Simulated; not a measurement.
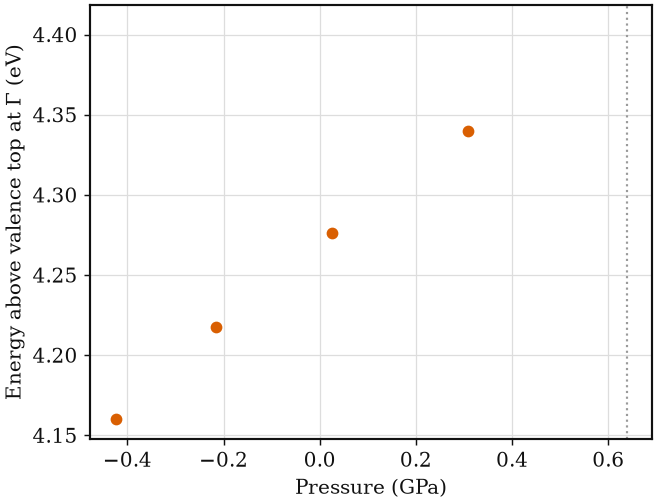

Lowest conduction level at Γ, counted from the valence-band top at Γ. One run is left out (dotted line).

System: rocksalt CsBr, space group Fm-3m, 2 atoms in the primitive cell. The cell is scaled uniformly. Level of theory: PBE, all-electron LAPW, no spin polarisation, no spin-orbit coupling, 10×10×10 k mesh.

```
pressure  Γ (eV)  volume (Å³/atom)
−0.4 GPa    4.16             52.85
−0.2 GPa    4.22             51.59
 0.0 GPa    4.28             50.33
 0.3 GPa    4.34             49.07
```

Question: What does the missing run, at 0.6 GPa, give?

Answer: A fit through the other points gives 4.42 eV at Γ (a straight line). The run itself gives 4.41 eV, within 0.01 eV of the estimate.

Spin-orbit coupling is left out, which matters for Cs and Br. LDA, GGA and most meta-GGA functionals understate gaps. The usual form of CsBr is CsCl-type.

Run times: 5 timed runs behind this (inputs of 2 atoms) took 9.5 to 15 s of wall time each (median 10 s), on one thread (processor not recorded). The program was a development build.
